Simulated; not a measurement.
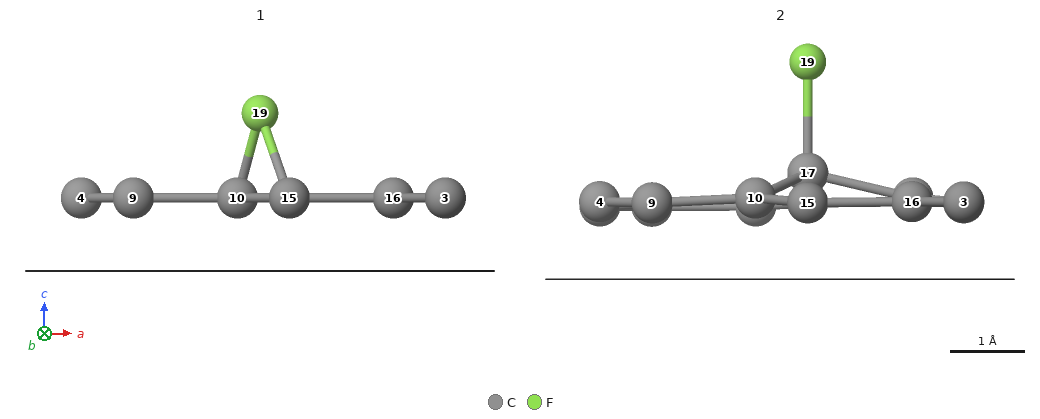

Two geometries of a slab of composition C₁₈F, drawn at one scale. One is the start of a relaxation, the other its converged end. A ball-and-stick model of the cell of the calculation, outlined in the plane, without the vacuum (origin shifted), seen along the b axis.

Theory: DFT PBEsol, scalar-relativistic, plane waves, PAW. Set-up: plane-wave cutoff 420 eV; k-point mesh 2 × 2 × 1; occupations fermi dirac; smearing width 0.05 eV; collinear spin; atoms relaxed in a fixed cell; force threshold 0.03 eV/Å; at most 60 steps.

Which geometry has the lower energy?

Structure 2 is the relaxed one. It is F on graphene monolayer, set down by a guess. The run was meant to prepare an end point of a later path (adatom hop) calculation, from a guessed geometry; whether the relaxed structure still is that end point isn't judged here. Over 12 geometry steps the energy falls by 4.587 eV per cell of the calculation. The largest force component goes from 13 to 0.025 eV/Å. The atom that moves furthest relative to the structure's centre is the F atom (0.97 Å at 43° to the normal (+c side)). By element the largest moves are F 0.97 Å, C 0.34 Å. The cell stays as it was. Near-neighbour distances that change, for instance: C–F 1.368 → 2.352 Å, C–F 1.357 → 1.522 Å, C–C 1.424 → 1.477 Å, C–C 1.424 → 1.414 Å. Bond angles that change, for instance: C–C–F 58.9° → 103.3°, C–C–C 120.0° → 114.9°, C–C–F 107.3° → 103.3°. The program noted that the starting moments weren't kept.

Limits of the set-up: the k-point mesh may be coarse for a cell with partly filled bands; the periodic images lie only 7.4 Å apart, so the values are limited by the cell's size.

Time and hardware: the PBEsol relaxation behind this (19 atoms in its input) took 2.1 min on 2 threads of Intel Xeon Platinum 8259CL (Skylake/Cascade Lake), with a peak memory of 1 GiB. The command was `dft run input.yaml --threads 2 --pin off --max-ram 5120MiB --backend cpu --events-out ev --progress --plain --runs-dir out`. The host was shared, and the program was a development build.
